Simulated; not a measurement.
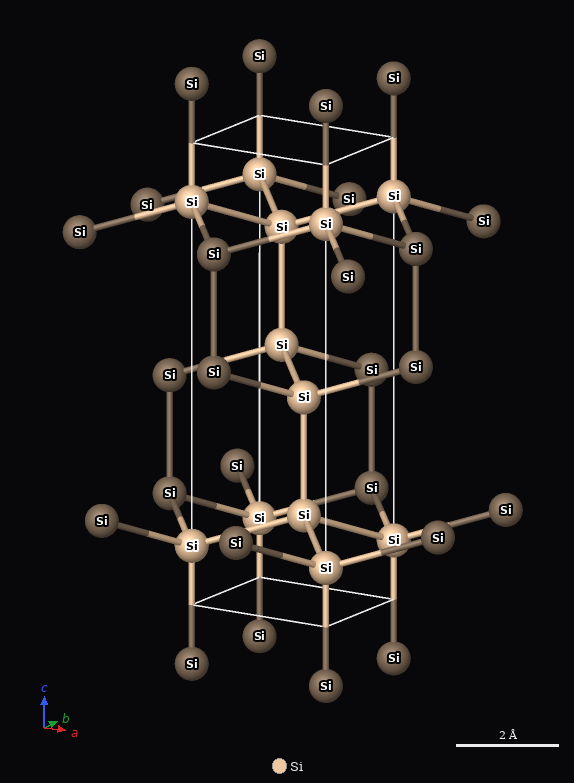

A ball-and-stick rendering, viewed slightly off an axis. Atoms at the boundary of the conventional unit cell (the box) are drawn once for each face, edge or corner they touch. Atoms of adjacent cells appear where they bond to atoms in the box, in fainter colours.

Si, space group R-3m (No. 166), a = 4.070 Å, b = 4.070 Å, c = 9.240 Å, α = 90.00°, β = 90.00°, γ = 120.00°. The structure was taken from a structure type filled with this element by a generator (whether the element takes this form wasn't checked). The cell was then strained or its atoms displaced on purpose. A calculation with the program used it as input.

This one geometry was computed with an electronic-structure code (DFT, plane waves, PAW) at three levels of theory: HSE06, r2SCAN and PBE. It was relaxed with r2SCAN and then strained.

**Which level gives the highest pressure at this volume, and what does that say about its equilibrium volume?**

Highest: PBE (-5.6 GPa), which points to the largest equilibrium volume. Lowest, with the smallest volume: HSE06 (-7.4 GPa) and r2SCAN (-7.1 GPa). Levels within 0.5 GPa of each other can't be told apart.

**How does the band gap change with the level of theory?**

PBE: a gap of 0.20 eV, indirect; r2SCAN: a gap of 0.43 eV, indirect; HSE06: a gap of 0.80 eV, indirect.

**Collect the results in a table.**

| level | cutoff (eV) | k-mesh of the run's cell | gap (eV) | pressure (GPa) |
| --- | --- | --- | --- | --- |
| HSE06 | 420 | 6×6×6 | 0.80 | -7.4 |
| r2SCAN | 500 | 8×8×8 | 0.43 | -7.1 |
| PBE | 420 | 8×8×8 | 0.20 | -5.6 |

Gaps are taken on the k-mesh, the band path or extra points of each run.

Wall-clock times with 2 atoms in the input: PBE single point, 0.74 s; r2SCAN single point, 1.9 s; HSE06 single point, 24 s. They ran on 4 threads (processor not recorded). Launch command: `dft run input.yaml --threads 4 --pin off --max-ram 3686MiB --backend cpu --events-out ev --progress --plain --runs-dir out`. This isn't a like-for-like benchmark. The program was a development build.
